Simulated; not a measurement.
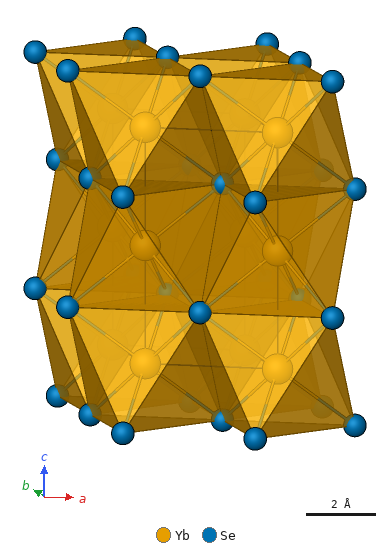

The starting point is crystalline YbSe (built on the NiAs type). A polyhedral model of the cell of the calculation, seen slightly off an axis.

These are results of an electronic-structure code, DFT PBEsol, scalar-relativistic, plane waves, PAW, not measurements. Settings: plane-wave cutoff 420 eV; k-point mesh 10 × 10 × 6; occupations gaussian; smearing width 0.05 eV; no spin polarisation.

Change: The cell is strained by +0.5 % along [2 0 1], −0.5 % along [2 0 −1], none along the third axis (volume 0.0 %), the atoms keeping their fractional coordinates. No relaxation follows.

Input file:
```yaml
crystal:
  lattice:
    - [4.0185215037, 0.0, 0.0200926075]
    - [-2.0092607519, 3.4801417079, -0.0100463038]
    - [0.034788105, 0.0, 6.9576210006]
  atoms:
    - { symbol: Yb, position: [0.0, 0.0, 0.0] }
    - { symbol: Yb, position: [0.0, 0.0, 0.5] }
    - { symbol: Se, position: [0.3333333333, 0.6666666667, 0.25] }
    - { symbol: Se, position: [0.6666666667, 0.3333333333, 0.75] }
basis:
  ecutwfc: 420
  ecutrho_ratio: 4
kpoints:
  mp_grid: { grid: [10, 10, 6] }
hamiltonian:
  xc: pbesol
scf:
  occupations: { method: gaussian, width: 0.05 }
output:
  forces: true
  stress: true
  eigenvalues: true
```

Run as
```bash
dft run input.yaml --threads 4 --pin off --max-ram 4096MiB --backend cpu --events-out ev --progress --plain --runs-dir out
```

### What is the effect?

The energy changes by less than 1 meV per atom. The pressure goes from 0.0 to 0.0 GPa. The principal stresses (compression positive) are 0.5 GPa along [2 0 −1], −0.5 GPa along [2 0 1], none along the third axis. The forces stay under 0.01 eV/Å. Some distances before and after: Se–Yb 2.900 → 2.888 to 2.912 Å. The space group (tolerance 0.01 Å) goes from P6_3/mmc (No. 194) to C2/c (No. 15).

Limits of the set-up: 4f states are treated without a Hubbard U.

Wall times with 4 atoms in the input: PBEsol single point, 28 s; PBEsol cell relaxation, 36 s. They ran on 4 threads (processor not recorded). Each time covers all that its run computed. The program was a development build.
